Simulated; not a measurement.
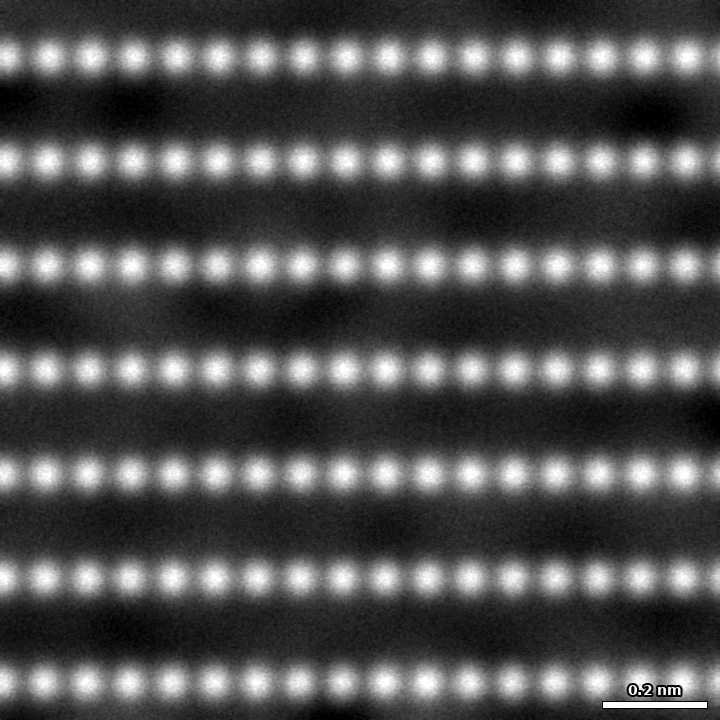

Dark-field STEM-like image of Cu (Im-3m, No. 229) along [211]. Simulated incoherent Z contrast: every atom adds Z^1.8 spread by a probe of 0.52 Å full width; channelling and multiple scattering are left out. The probe carries 25 % of its weight in a tail 2.5 times as wide. The display is stretched by a gamma of 0.8; percentages refer to the linear signal. Shot noise, a slight drift and the speckle of an amorphous layer were added. Model: the input geometry of a calculation; the starting structure was generated, so it need not be a known form of this composition.

What can be read from this image?

Answer. The columns repeat on a rectangular net of 0.83 × 2.03 Å (plane group p2mm). All columns are alike (Cu). The shortest distance between visible columns is 0.83 Å in projection. Along the beam the structure repeats every 7.02 Å (by the cell; the image doesn't show it).

Cost: the PBE single point behind this took 0.47 s (wall time) on 4 threads (processor not recorded). The program was a development build.
